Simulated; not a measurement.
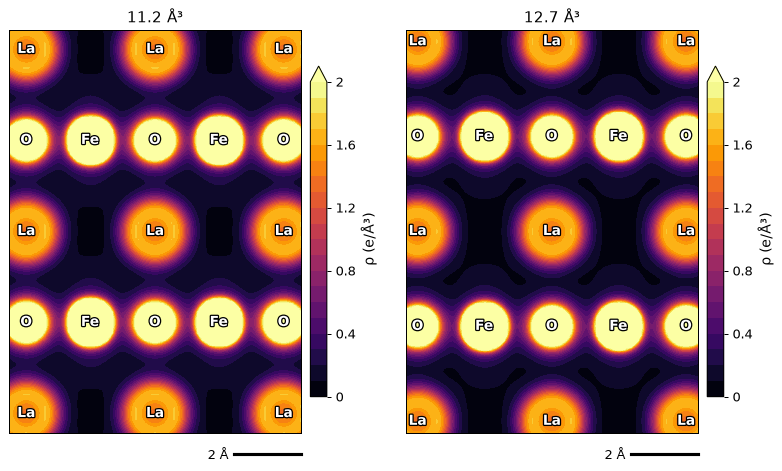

LaFeO₃. The valence pseudo-density of cells scaled evenly to different volumes (given per atom above each panel), on the (011̄) plane of each (indices in the axes of the cell below), at one length scale and on one colour scale.

A structure generated by program, which may or may not match a known phase; spin-polarised.

Level of theory: DFT PBE, scalar-relativistic, plane waves, PAW.

The largest cell:

```
La Fe O
1.0
     3.98726    0.00000    0.00000
     0.00000    3.98726    0.00000
     0.00000    0.00000    3.98726
La Fe O
1 1 3
Direct
  0.00000 0.00000 0.00000
  0.50000 0.50000 0.50000
  0.50000 0.50000 0.00000
  0.00000 0.50000 0.50000
  0.50000 0.00000 0.50000
```

| volume (Å³/atom) | Fe–O contact in the plane (Å) | ρ at its midpoint (e/Å³) | pressure (GPa) | largest moment (μB) | 
| --- | --- | --- | --- | --- |
| 11.18 | 1.912 | 0.710 | 5.2 | 2.30 | 
| 11.53 | 1.931 | ? | ? | ? | 
| 12.68 | 1.994 | 0.597 | −12.0 | 2.90 | 

Q: What values belong in the row with question marks?

A: Over the known rows ln ρ falls by 2.11 per Å of Fe–O distance (the line through the two), which gives 0.682 e/Å³ at 1.931 Å; the calculation gives 0.679 e/Å³. For the pressure, a straight line in volume between the neighbouring rows gives 1.2 GPa; the calculation gives 0.0, lower because pressure rises ever faster on compression. For the largest moment, a straight line in volume between the neighbouring rows gives 2.44 μB; the calculation gives 2.43.

Time and hardware: 3 timed runs behind this (inputs of 5 atoms) needed 19 to 58 s of wall time each, on one thread of Arm Neoverse V2. Launch command: `dft run input.yaml --threads 1 --pin off --max-ram 2560MiB --backend cpu --events-out ev --progress --plain --runs-dir out`. The hosts were shared with other jobs. The program was a development build.
